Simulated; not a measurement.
Consider Rh.

The calculation's input:

```
crystal:
  lattice:
    - [4.2662804299, 0.0, 0.0]
    - [-2.133140215, 3.694707232, 0.0]
    - [0.0, 0.0, 2.4850426171]
  atoms:
    - { symbol: Rh, position: [0.3333333333, 0.6666666667, 0.5] }
    - { symbol: Rh, position: [0.6666666667, 0.3333333333, 0.5] }
basis:
  ecutwfc: 420
kpoints:
  mp_grid: { grid: [18, 18, 22] }
hamiltonian:
  xc: pbe
scf:
  occupations: { method: gaussian, width: 0.1 }
output:
  forces: true
  stress: true
  eigenvalues: true
  write_density: true
  write_potential: true
  elf: true
  volumetric_format: npy
relax:
  adjacent_minimum: "off"
  f_tol: 0.01
  max_steps: 80
  cell: { stress_tol: 0.05 }
```

Command:

```sh
dft run input.yaml --threads 1 --pin off --max-ram 2560MiB --backend cpu --events-out ev --progress --plain --runs-dir out
```

Below, planes, directions and counts refer to the conventional cell (a = 4.26 Å, b = 4.26 Å, c = 2.49 Å, α = 90.00°, β = 90.00°, γ = 120.00°).

The fields are those of the relaxed geometry.

Space group P6/mmm; a structure generated by program, which may or may not match a known phase; computed without spin polarisation.

Level of theory: DFT PBE, scalar-relativistic, plane waves, PAW.

**Predict the valence pseudo-density and electron localisation function between the atoms.**

Rh–Rh (2.46 Å): the density is about 0.57 e/Å³ at the midpoint; the ELF is about 0.30 at the midpoint (no localised pair shows between them).

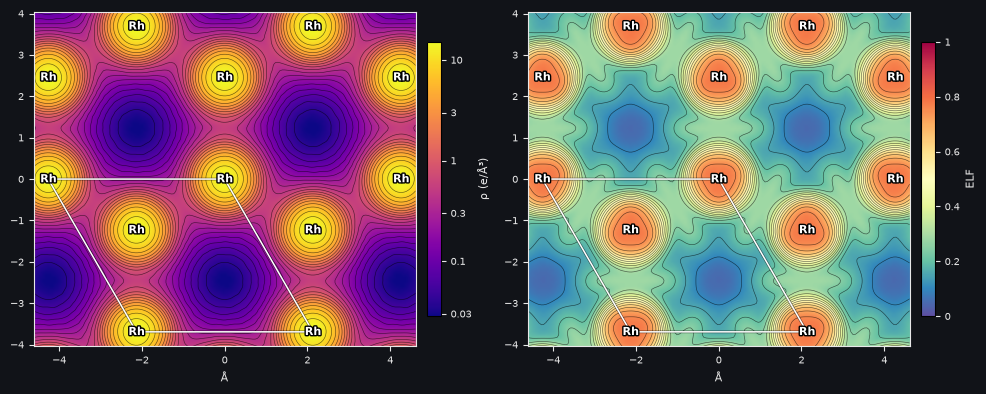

Computed valence pseudo-density and electron localisation function on the (001) plane of the conventional cell, in this order. 

In a PAW calculation such maps are meaningful between the atoms, not at the nuclei.

Timing: the PBE cell relaxation behind this (2 atoms in its input) took 67 s on one thread of Arm Neoverse V2, with a peak memory of 0.56 GiB. The host was shared, so the time is rough. The program was a development build.
